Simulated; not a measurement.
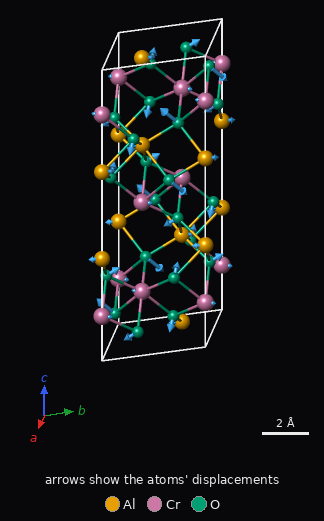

One vibrational mode of solid AlCrO$_{3}$ (a generated structure) at the zone centre. The blue arrows are the displacements of the atoms (eigenvector over the root of the mass), of arbitrary overall length and sign. Style: ball-and-stick. Shown: the conventional cell (3 times the calculation's cell), from a free direction. Lengths and directions refer to the drawn axes.

Theory: DFT PBE, scalar-relativistic, plane waves, PAW.

Input
```yaml
crystal:
  lattice:
    - [2.4355168698, 1.4061463204, 4.5213182888]
    - [-2.4355168698, 1.4061463204, 4.5213182888]
    - [0.0, -2.8122926408, 4.5213182888]
  atoms:
    - { symbol: Al, position: [0.3508129611, 0.3508129611, 0.3508129611] }
    - { symbol: Al, position: [0.649187039, 0.649187039, 0.649187039] }
    - { symbol: Cr, position: [0.1533698016, 0.1533698016, 0.1533698016], spin: -2.52 }
    - { symbol: Cr, position: [0.8466301976, 0.8466301976, 0.8466301976], spin: 2.52 }
    - { symbol: O, position: [0.2620293419, 0.555633916, 0.942370835] }
    - { symbol: O, position: [0.555633916, 0.942370835, 0.2620293419] }
    - { symbol: O, position: [0.942370835, 0.2620293419, 0.555633916] }
    - { symbol: O, position: [0.737970657, 0.4443660842, 0.0576291667] }
    - { symbol: O, position: [0.4443660842, 0.0576291667, 0.737970657] }
    - { symbol: O, position: [0.0576291667, 0.737970657, 0.4443660842] }
basis:
  ecutwfc: 420
kpoints:
  mp_grid: { grid: [6, 6, 6] }
hamiltonian:
  xc: pbe
scf:
  occupations: { method: gaussian, width: 0.02 }
output:
  eigenvalues: true
  populations: true
magnetization:
  spin_polarized: true
phonons:
  method: dfpt
  dielectric: true
  rigid_motions: translations
  eigenvectors: true
  qmesh: [2, 2, 2]
  temperatures: { t_max: 1000, t_step: 100 }
  qpath:
    path:
      - [[0.0, 0.0, 0.0], [-0.5, -0.5, -0.5], [-0.5, -0.23114883, -0.76885117]]
      - [[-0.23114883, 0.23114883, -0.5], [0.0, 0.0, -0.5], [0.0, 0.0, 0.0], [0.0, 0.36557442, -0.36557442]]
      - [[-0.36557442, 0.0, -0.63442558], [-0.5, 0.0, -0.5], [0.0, 0.0, 0.0]]
    npoints: 8
```

Launched with:
```bash
dft run input.yaml --threads 4 --pin off --max-ram 8192MiB --backend cpu --events-out ev --progress --plain --runs-dir out
```

Frequencies are those without the non-analytic (LO–TO) term.

> Give the symmetry, activity and frequency of this mode.

This is the E_g mode (doubly degenerate; one member of the set is drawn) at 10.0 THz, optical level 3 of 18, counted from below, Raman-active by symmetry. Atoms of one kind move against one another, with no net shift of any sublattice; the kinetic energy is shared as O 86 %, Al 9 %, Cr 5 %.

Timing: the PBE phonon run behind this needed 55 min on 4 threads of Intel Xeon at 2.7 GHz, with a peak memory of 3.3 GiB. The host was shared, and the program was a development build.
